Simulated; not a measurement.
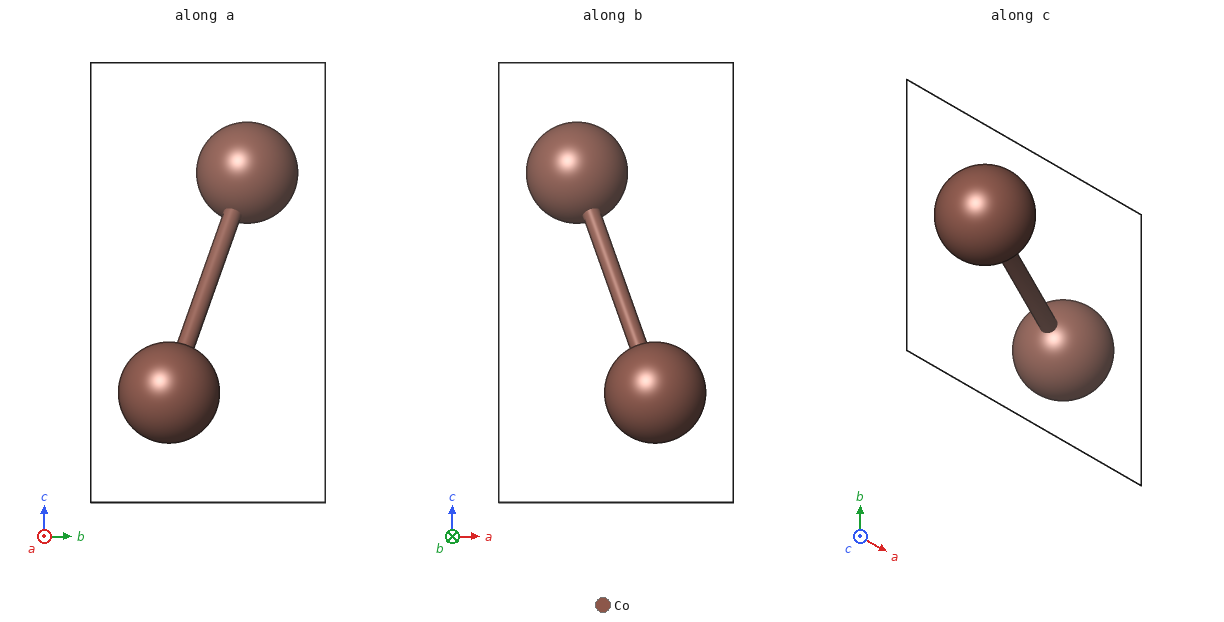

The crystal in a ball-and-stick representation, seen along the a axis, along the b axis and along the c axis. The edges of the conventional unit cell are marked.

Lattice parameters: a = 2.463 Å, b = 2.463 Å, c = 3.998 Å, α = 90.00°, β = 90.00°, γ = 120.00°.

### Express the structure as a table of Wyckoff sites.

Space group P6_3/mmc (No. 194).
```
atom  site       x       y       z
  Co    2d  0.3333  0.6667  0.7500
```

The model was built from the standard structure of this element. The cell was then set to another volume. It was relaxed at fixed volume with DFT r2SCAN, scalar-relativistic, plane waves, PAW.

Timing: a run of the r2SCAN fixed-volume relaxation behind this (2 atoms in its input) took 38 s on 2 threads (processor not recorded). The program was a development build.
